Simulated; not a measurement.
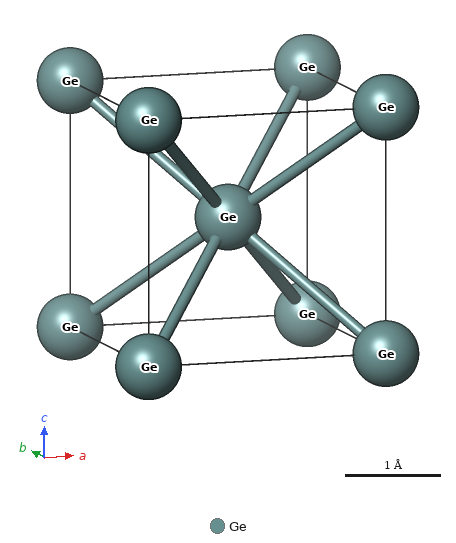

**Figure 1.** The structure as given in the input (ball-and-stick view of the cell 2 times as large as that of the calculation, set on its symmetry axes, seen slightly off an axis). An atom can appear more than once, as a periodic image. Near neighbours in the periodic cell (some may lie outside the picture): Ge has 8 Ge at 2.28 Å.

**Single-point calculation, with input and output: Ge**

The run: single-point calculation of Ge (1 atom in the cell). Method and program: DFT, LDA, PAW with the program's default frozen-core files, scalar-relativistic, no spin polarisation.

Its volume is 0.51 times that of the source entry. It belongs to a series of runs on one base structure; here: volume scaled by 0.511, to set the pressure.

Output
```
Engine: dft, aarch64-unknown-linux-gnu
Pseudopotentials: kind: paw
Pseudopotential: Ge, paw, valence charge 14, recommended cutoff 420 eV (normal), Ge.paw
Functional definition: SPW92
  exchange = slater_x
  correlation = pw_c
Crystal: 1 atoms, lattice volume = 9.106 Å³
Basis set: ecut = 420 eV, 177 PW (Γ)
Bands: 11, of which v1, the nominal top of the filled ones, is band 7 counted from 1 (6 counted from 0)
Symmetry: 48 space group operations
Space group: Im-3m (ITA 229), of the structure as read, at distance tolerance 2.1e-5 Å
k-points: 256 of 8000
Non-local potential: Ge, projectors of the file, l = 0: 2, l = 1: 2, l = 2: 3, l = 3: 1
PAW form: soft (Blöchl's): semilocal exchange-correlation on the pseudo side does not see the compensation charge
PAW frozen core: Ge, regenerated for the run's functional, and the local potential with it (the file was generated under x = pbe(κ = 0.804, μ = 0.2195149727645171), c = pbe(β = 0.06672455060314922))
PAW one-centre angular grid: Ge, 590 points (default); XC on 64 Gauss nodes
Initial density: superposition of atomic densities (neutral atoms: chi_scale 0, normalization atom), corrected by the library's trained network
Initial wavefunctions: pseudopotential atomic-orbital guess
Functional: x = slater, c = lda
SCF iter   1: F=—  HF=-4211.848574 eV  |F-HF|=—  |Δ(HF+E_count)|=         —  Δρ=1.95e-2  dr2=9.15e-3  ethr=1.77e-3  ⟨swp⟩=4.9  Hψ=15132  notcnv=0
preconditioner: auto → none  [metal: Δε(μ)=0.044 eV  Ē_g=33.562 eV  σ=0.100 eV  W_gap=0.11  n_scr=0 (ndim 8)  ℏωp=46.0 eV  f_vac=0.000  D(μ)=0.25/eV (n_scr^D=0)]
SCF iter   2: F=—  HF=-4211.844217 eV  |F-HF|=—  |Δ(HF+E_count)|=   4.36e-3  Δρ=7.69e-3  dr2=1.49e-3  ethr=6.54e-5  ⟨swp⟩=2.6  Hψ=6765  notcnv=0  defer=2
SCF iter   3: F=—  HF=-4211.843929 eV  |F-HF|=—  |Δ(HF+E_count)|=   2.88e-4  Δρ=2.29e-3  dr2=1.24e-4  ethr=1.07e-5  ⟨swp⟩=1.0  Hψ=2765  notcnv=0  defer=2
SCF iter   4: F=—  HF=-4211.843897 eV  |F-HF|=—  |Δ(HF+E_count)|=   3.22e-5  Δρ=8.88e-5  dr2=1.97e-7  ethr=8.89e-7  ⟨swp⟩=2.2  Hψ=3710  notcnv=0  defer=2
SCF iter   5: F=—  HF=-4211.843896 eV  |F-HF|=—  |Δ(HF+E_count)|=   8.20e-7  Δρ=2.43e-5  dr2=2.74e-8  ethr=1.40e-9  ⟨swp⟩=2.0  Hψ=4561  notcnv=0  defer=2
SCF iter   6: F=-4211.843896 eV  HF=-4211.843896 eV  |F-HF|=3.40e-10  |Δ(HF+E_count)|=   1.76e-8  Δρ=2.03e-6  dr2=1.68e-10  ethr=1.95e-10  ⟨swp⟩=4.7  Hψ=14249  notcnv=0
SCF 1 converged in 6 iterations: F = -4211.843896 eV  dr2 = 1.68e-10
  greatest PAW one-centre occupation: 0.999 electrons in one spin orbital (limit 2), on the Ge atom at site 0 (counted from 0), in its partial waves of l = 2
SCF converged after 6 iterations
Free energy (F): -4211.843896 eV
Harris-Foulkes:  -4211.843896 eV  (|F-HF|=3.40e-10)
Internal energy: -4211.835493 eV  (E = F + TS)
E sigma→0 (E₀):  -4211.839695 eV
Entropy (-TS):   -0.008403 eV (-8.403 meV/atom)
Fermi energy:    26.418268 eV
--- Per-component energies (eV) ---
  E_band       = 74.657117
  E_kinetic    = 128.838552
  E_local      = -1495.162891  (includes V_loc(G=0)·N_el)
  E_nonlocal   = 425.627085
  E_hartree    = 702.695832
  E_xc         = -83.392669
  E_vxc        = -75.531654  (∫ρ·V_xc dr)
  E_paw        = -1940.415580  (= ΣΔE_a)
  E_vpaw       = -314.506562  (= ΣTr[D̂ρ^β])
  E_aug_tail   = 0.000226  (compensation charges beyond the density's cutoff)
  E_ewald      = -1951.934374
  E_core_change = 1.908326  (= ΣΔE_core)
  E_smearing   = -0.008403  (= −TS)
  E_closure    = 0.000000  (closes the sum)
  Σ components = -4211.843896   (vs F -4211.843896, Δ=0.00e0)
--- Forces (eV/Å), atoms counted from 1 ---
  atom   1  Ge    -0.00000000     0.00000000    -0.00000000
  max |Σ_I F_I| component: 3.12e-31 eV/Å
--- Stress (GPa, compression-positive) ---
      244.556556       0.000000       0.000000
        0.000000     244.556556      -0.000000
        0.000000       0.000000     244.556556
  P = ⅓ Tr σ = 244.5566 GPa (2445.566 kbar)
--- Band table (eV; the first three rows and the last of 256) ---
  k-point 0: bands = ["0.0024", "0.0024", "0.0024", "0.5771", "0.5771", "4.5459", "46.2381", "46.2381", "46.2381", "47.3620", "47.3620"]
  k-point 1: bands = ["-0.0045", "0.0063", "0.0242", "0.5701", "0.5773", "4.6588", "43.9175", "44.9205", "45.5616", "46.0948", "46.5117"]
  k-point 2: bands = ["-0.0247", "0.0146", "0.0876", "0.5505", "0.5777", "5.0000", "40.3577", "43.0452", "44.0301", "44.6141", "45.7910"]
  k-point 255: bands = ["-0.3881", "-0.3881", "0.8538", "0.8538", "0.8538", "24.7668", "24.7668", "24.7668", "30.0060", "30.0060", "31.1517"]
```

File rho_z.tsv
```
# z_ang	rho[e/angstrom^3]
# format = dft-planar-average/11
# lattice	-1.315505243	1.315505243	1.315505243
# lattice	1.315505243	-1.315505243	1.315505243
# lattice	1.315505243	1.315505243	-1.315505243
# sites	1
# site	32	0.000000000	0.000000000	0.000000000
0.000000	3.882479e0
0.142408	3.429228e0
0.284815	2.433015e0
0.427223	1.520265e0
0.569630	9.630755e-1
0.712038	6.905799e-1
0.854446	5.653633e-1
0.996853	5.095760e-1
1.139261	4.939108e-1
1.281669	5.095760e-1
1.424076	5.653633e-1
1.566484	6.905799e-1
1.708891	9.630755e-1
1.851299	1.520265e0
1.993707	2.433015e0
2.136114	3.429228e0
```

File v_z.tsv
```
# z_ang	v_es[eV]	v_tot[eV]
# format = dft-planar-average/11
# xc	lda
# density_cutoff_ev	1680
# datasets	Ge=:simpson_from_first_knot:soft:shift=-2816765
# lattice	-1.315505243	1.315505243	1.315505243
# lattice	1.315505243	-1.315505243	1.315505243
# lattice	1.315505243	1.315505243	-1.315505243
# sites	1
# site	32	0.000000000	0.000000000	0.000000000
0.000000	4.876300e0	-1.060646e1
0.142408	5.274106e0	-1.012040e1
0.284815	6.420223e0	-8.697812e0
0.427223	8.178917e0	-6.481396e0
0.569630	1.035582e1	-3.739253e0
0.712038	1.276934e1	-7.761283e-1
0.854446	1.520368e1	2.084871e0
0.996853	1.722495e1	4.367180e0
1.139261	1.806397e1	5.294423e0
1.281669	1.722495e1	4.367180e0
1.424076	1.520368e1	2.084871e0
1.566484	1.276934e1	-7.761283e-1
1.708891	1.035582e1	-3.739253e0
1.851299	8.178917e0	-6.481396e0
1.993707	6.420223e0	-8.697812e0
2.136114	5.274106e0	-1.012040e1
```

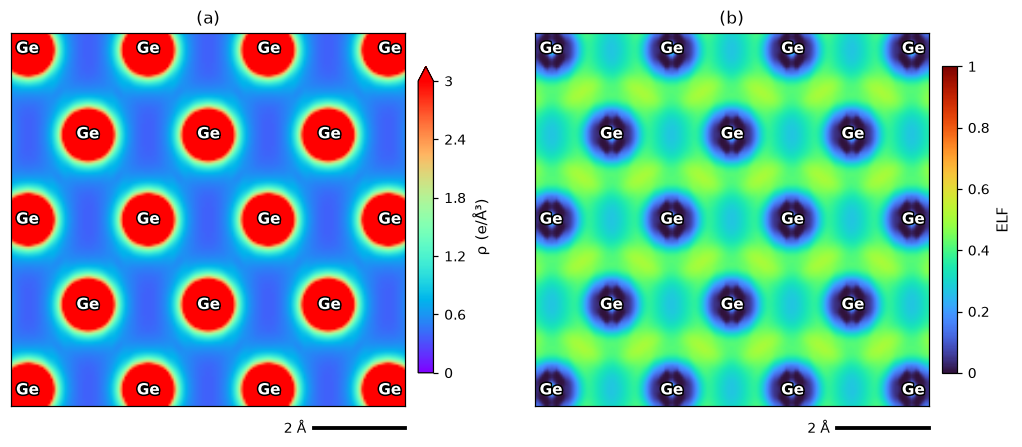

**Figure 2.** (a) valence electron density; (b) ELF on the (011) plane of the conventional cell. The section cuts through Ge sites. Away from the nuclei the density in this plane falls to 0.38 e/Å³ at its lowest. The plotted fields are those of the smooth pseudo-waves, so they aren't physical inside the PAW spheres.

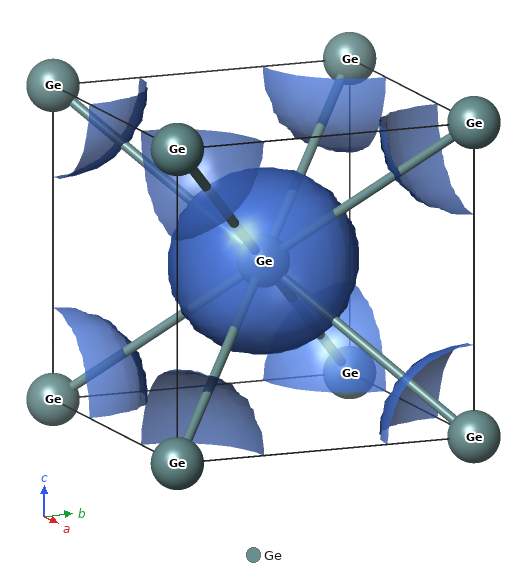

**Figure 3.** Isosurface of the valence charge density (pseudo) at 1 e/Å³ (blue), seen slightly off an axis. Sticks mark near contacts. The outline is the cell set on symmetry axes. At this value the density breaks into separate islands; it holds about 70 % of the electrons treated as valence (semicore included). It is pinched off along the Ge–Ge (2.28 Å) contacts. On the grid the lowest density along these lines, outside the cores, is 0.61 e/Å³ (Ge–Ge, 2.28 Å).

This output came from the following input.

The input
```yaml
crystal:
  lattice:
    - [-1.3155052429, 1.3155052429, 1.3155052429]
    - [1.3155052429, -1.3155052429, 1.3155052429]
    - [1.3155052429, 1.3155052429, -1.3155052429]
  atoms:
    - { symbol: Ge, position: [0.0, 0.0, 0.0] }
kpoints:
  mp_grid: { grid: [20, 20, 20] }
scf:
  occupations: { method: fermi_dirac, width: 0.1 }
hamiltonian:
  xc: lda
  pseudopotentials: { kind: paw }
output:
  forces: true
  stress: true
  eigenvalues: true
  write_density: true
  write_potential: true
  elf: true
  volumetric_format: npy
```

Launch command:
```bash
dft run input.yaml --threads 1 --pin off --max-ram 3584MiB --backend cpu --events-out ev --progress --plain --runs-dir out
```

Key numbers

| quantity | value |
| --- | --- |
| outcome | converged |
| space group (tolerance 0.01 Å) | Im-3m (229) |
| electrons treated | 14 |
| free energy | −4211.8439 eV |
| Fermi energy | 26.418 eV |
| pressure | 244.56 GPa |
| largest force (length of the vector) | under 0.001 eV/Å |
| hardware | 1 thread of Arm Neoverse V2, 112 GiB of memory available, shared host |
| wall time | 2.5 s |
| peak memory | 0.28 GiB |

Remarks

The cell is under a pressure of 245 GPa at this level, so it is not at its volume of zero pressure.
